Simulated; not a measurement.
Co

```yaml
crystal:
  lattice:
    - [-0.29868, -0.29868, 2.45810]
    - [-1.37810, 1.67678, -1.22905]
    - [-2.81198, -2.81198, -0.68201]
  atoms:
    - { symbol: Co, position: [0.33312, 0.66688, 0.75000] }
    - { symbol: Co, position: [0.66624, 0.33312, 0.25000] }
```

Space group P6₃/mmc (the run itself found C2/c); set up as Co, beta-Sn type; a generated structure, not necessarily the stable one; a base cell at its own volume; spin-polarised.

Method: DFT, PBE, plane waves (420 eV) with PAW, scalar-relativistic.

Core electrons are frozen (PAW), and the valence fields are smoothed inside the atomic spheres.

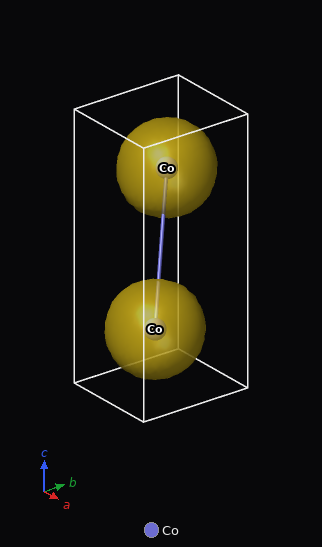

Figure 1. Isosurface of the spin density (up minus down) at +0.2 e/Å³ (yellow), seen slightly off an axis. Sticks mark near contacts.

Q: Describe the spin distribution.

A: The largest spin moments sit on Co: +1.7 μB (×2) in one cell of 2 atoms: parallel main moments (a ferromagnetic arrangement) in this solution. The cell of the calculation (2 atoms) carries 3.2 μB of net spin moment.

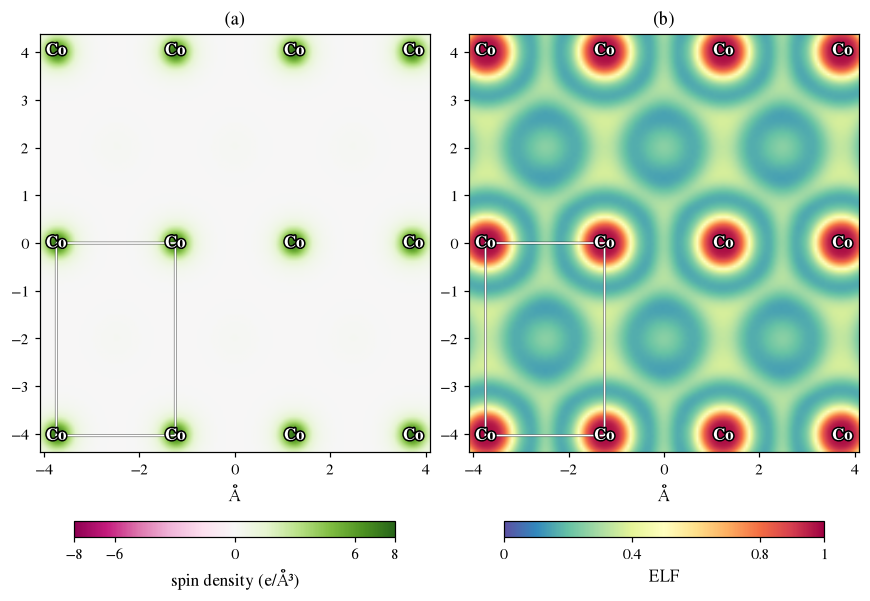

Figure 2. (a) spin density (up minus down); (b) ELF on the (100) plane of the conventional cell.

Q: Describe what can be read from this map.

A:
- Atoms in the plane: Co.
- Atoms just off the plane (Co, 0.7 Å away) can leave unmarked features too.
- Co–Co (2.49 Å): the ELF is about 0.25 at the midpoint (no shared electron pair shows on this line).
- The features right at Co lie inside the PAW spheres, where the map follows smoothed inner orbitals and isn't to be read closely.

Q: Metal or insulator at this level of theory?

A: It is gapless in this calculation (a metal or semimetal).

The PBE equation of state behind this (2 atoms in its input) needed 2.2 min on one thread of Intel Xeon Platinum 8259CL (Skylake/Cascade Lake). Command: `dft run input.yaml --threads 1 --pin off --max-ram 3584MiB --backend cpu --events-out ev --progress --plain --runs-dir out`. The host was shared with other jobs. The program was a development build.
